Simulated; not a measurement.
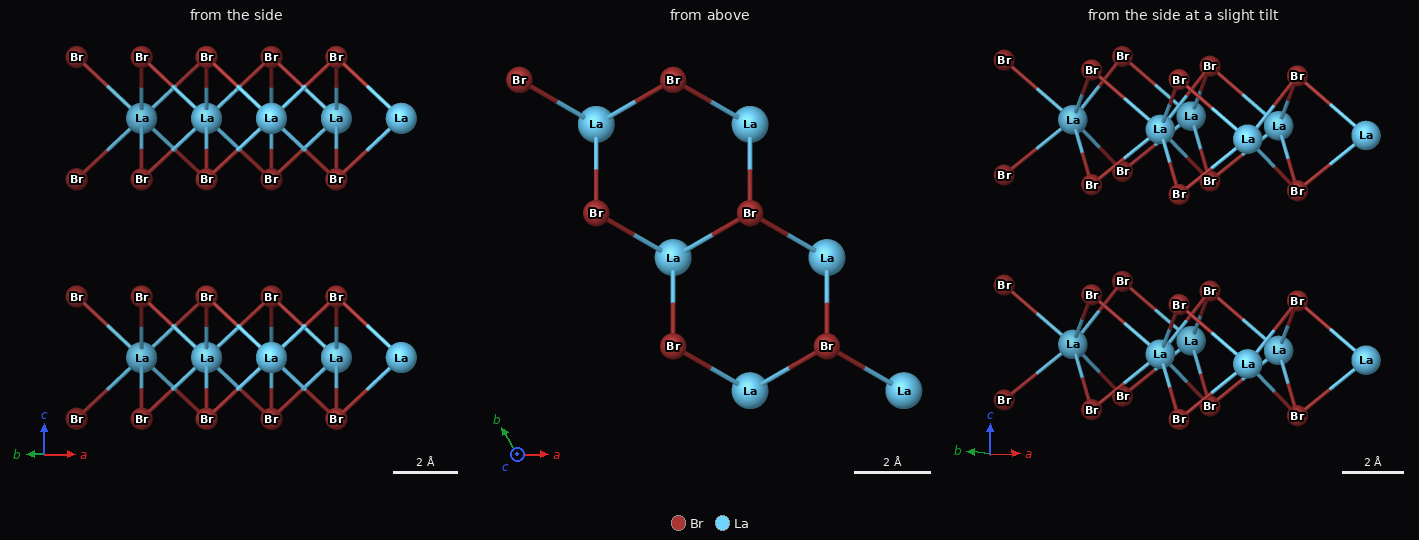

A ball-and-stick picture of a periodic slab, seen from the side, from above and from the side at a slight tilt. The surface normal points up in side views; the vacuum is left out. 2×3 cells are drawn in the plane, with atoms at the edges repeated.

The cell holds 2 La, 4 Br.

Q: Are the two faces alike, and what ends them?

A: The top face ends in Br, the bottom face in Br. The two faces are alike.

Q: Read the thickness off the scale bar.

A: About 11 Å from the lowest to the highest atom.

Q: State the number of planes and their content from above.

A: Six planes: Br / La / Br / Br / La / Br.

Its origin is a structure type filled with these elements by a generator (whether the compound takes this form wasn't checked). The atoms were relaxed in a fixed cell with the program, DFT PBE+D3(BJ), scalar-relativistic, plane waves, PAW.

Timing: the PBE+D3(BJ) relaxation behind this (6 atoms in its input) needed 1.7 min (wall time) on 4 threads of Intel Xeon at 2.7 GHz, with a peak memory of 1.3 GiB. The host was shared with other jobs. The program was a development build.
